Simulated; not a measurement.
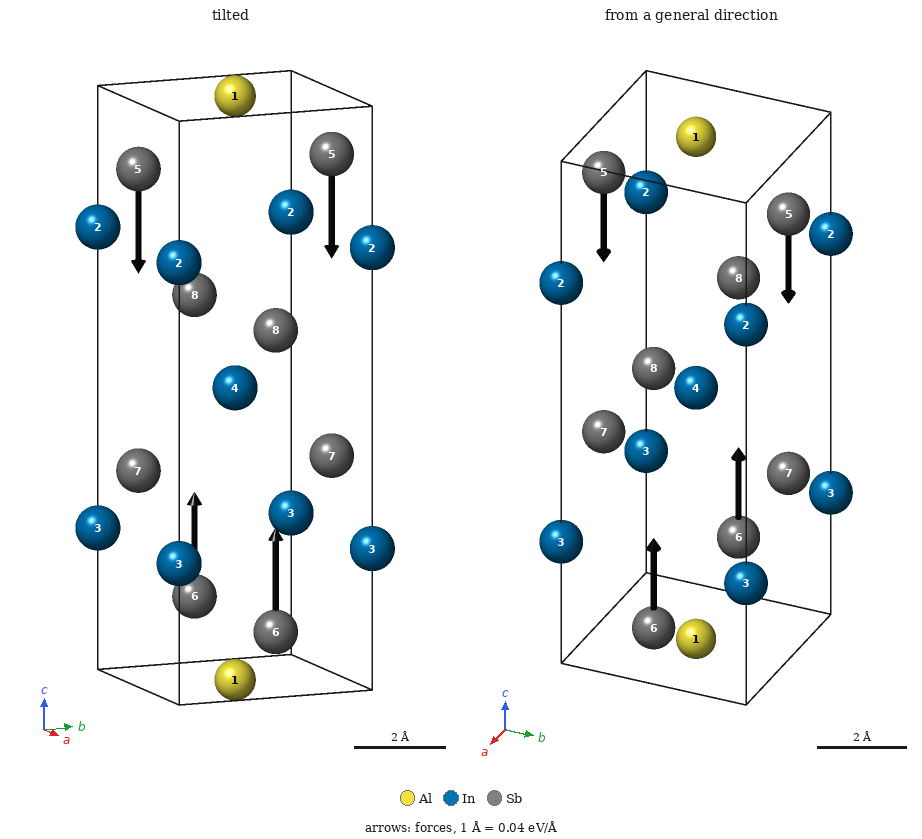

A spheres-only rendering, viewed slightly off an axis and from a general direction. One simulation cell is framed, with atoms on its boundary repeated. The arrows are the computed forces on the atoms.

System: AlIn₃Sb₄. Run with an electronic-structure code, DFT PBEsol, scalar-relativistic, plane waves, PAW and these settings: a 420 eV plane-wave basis, an 8×8×4 k-point mesh, Gaussian smearing of 0.1 eV, no spin polarisation.

> Are the forces small enough to call this converged?

No. The atoms still feel forces of up to about 0.075 eV/Å, above a usual threshold of 0.01 to 0.03 eV/Å.

> Find the atom with the largest force.

Sb5 and Sb6, about 0.075 eV/Å.

The initial geometry was a structure type filled with these elements by a generator (whether the compound takes this form wasn't checked). Earlier steps of the study, as a rule a relaxation of our own, may have changed the cell and positions, so they can lie some per cent off the listed ones. The program was used for an electronic-structure calculation on it.

Timing: a run of the PBEsol single point behind this (8 atoms in its input) took 3.4 min of wall time on 4 threads of Arm Neoverse N1, with a peak memory of 1.9 GiB. The host was shared with other jobs. The program was a development build.
